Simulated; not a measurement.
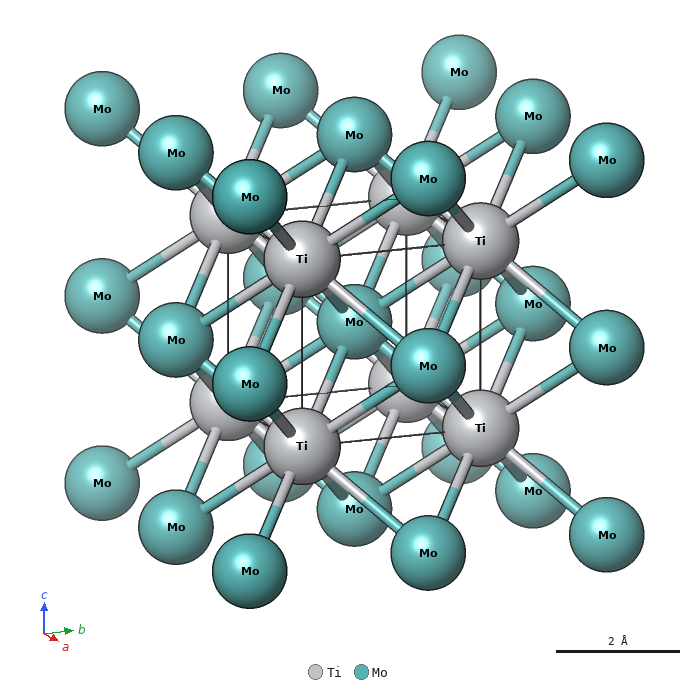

Ball-and-stick representation of a periodic structure, projected slightly off an axis. Thin lines show the simulation cell, with boundary atoms drawn in all their periodic places. The first bonded neighbours in the surrounding cells are also shown.

```yaml
crystal:
  lattice:
    - [3.16491, 0.00000, 0.00000]
    - [0.00000, 3.16491, 0.00000]
    - [0.00000, 0.00000, 3.16491]
  atoms:
    - { symbol: Ti, position: [0.00000, 0.00000, 0.00000] }
    - { symbol: Mo, position: [0.50000, 0.50000, 0.50000] }
```

The calculation used DFT r2SCAN, scalar-relativistic, plane waves, PAW, with 500 eV cutoff, k-points on an 18×18×18 grid, Gaussian smearing of 0.1 eV, no spin polarisation.

Question: List the Bader charges.

Answer: Ti +1.08 e; Mo -1.08 e.

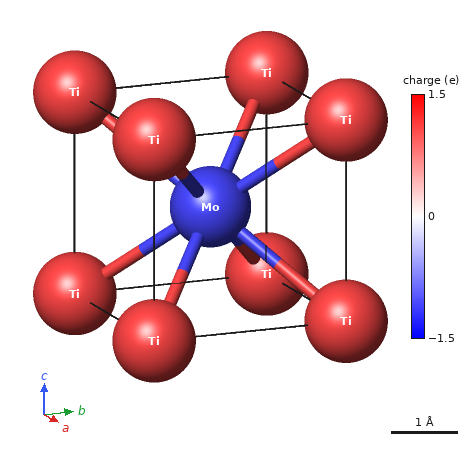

The atoms coloured by those charges.

The structure was taken from a structure type filled with these elements by a generator (whether the compound takes this form wasn't checked). Earlier steps of the study, as a rule a relaxation of our own, may have changed the cell and positions, so they can lie some per cent off the listed ones. It was the input of a calculation with the program.

Cost: the r2SCAN single point behind this (2 atoms in its input) took 34 s (wall time) on one thread of Intel Xeon at 2.7 GHz, with a peak memory of 0.52 GiB. The command was `dft run input.yaml --threads 1 --pin off --max-ram 2560MiB --backend cpu --events-out ev --progress --plain --runs-dir out`. The host was shared, so the time is rough. The program was a development build.
